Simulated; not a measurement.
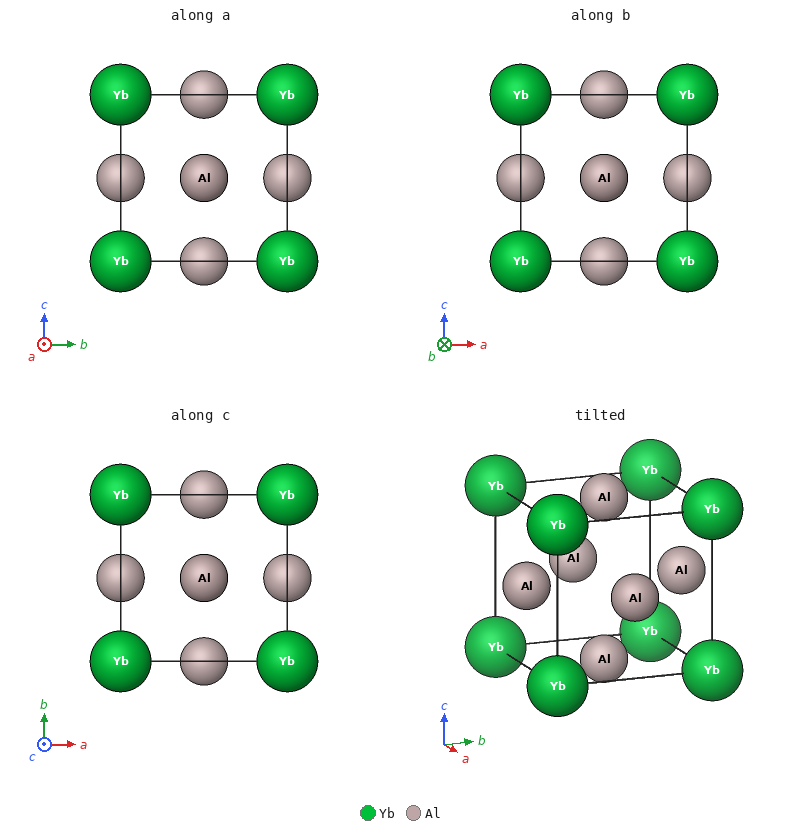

Spheres-only drawing of the structure, looking along the a axis, along the b axis, along the c axis and slightly off an axis. Lines trace the edges of the conventional unit cell.

Lattice parameters: a = 4.178 Å, b = 4.178 Å, c = 4.178 Å, α = 90.00°, β = 90.00°, γ = 90.00°.

> Express the structure as a table of Wyckoff sites.

Space group Pm-3m (No. 221).
```json
{"atom": "Yb", "site": "1a", "x": "0.0000", "y": "0.0000", "z": "0.0000"}
{"atom": "Al", "site": "3c", "x": "0.0000", "y": "0.5000", "z": "0.5000"}
```

The cell started as a structure type filled with these elements by a generator (whether the compound takes this form wasn't checked). The cell was then set to another volume. It was run through an electronic-structure code as a DFT input.

Timing: the PBEsol single point behind this (4 atoms in its input) took 2.4 s (wall time) on 4 threads (processor not recorded). The program was a development build.
